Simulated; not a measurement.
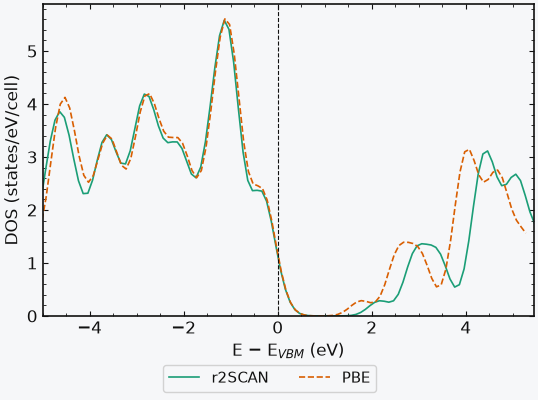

Total densities of states of cubic perovskite-type LiNbO₃, space group Pm-3m, 5 atoms in the cell, relaxed with r2SCAN (cubic a = 3.933 Å), by two methods on the same cell. The DOS curves are built from the levels of the k mesh with Gaussians 0.55 eV wide, which also blur the band edges; ripples of that width can come from the mesh. Each is counted from its own valence-band top.

### What changes from one method to the other?

r2SCAN gives a gap of 2.13 eV and PBE gives a gap of 1.74 eV.

Settings. r2SCAN: built-in PAW set, no spin polarisation, no spin-orbit coupling, 6×6×6 k mesh, 500 eV cutoff, fixed occupations. PBE: built-in PAW set, no spin polarisation, no spin-orbit coupling, 6×6×6 k mesh, 420 eV cutoff, Fermi-Dirac smearing of 0.02 eV.

Gaps are the smallest over all k points computed. LDA, GGA and most meta-GGA functionals understate gaps. The cell was built by a generator and needn't be a form met in nature. r2SCAN: the PAW data sets were made with another functional.

Wall-clock times with 5 atoms in the input: PBE band structure, 1.6 s; r2SCAN single point, 2.2 s. They ran on 2 threads of AMD EPYC 7R13 (Zen 3). This isn't a like-for-like benchmark. The hosts were shared, and the program was a development build.
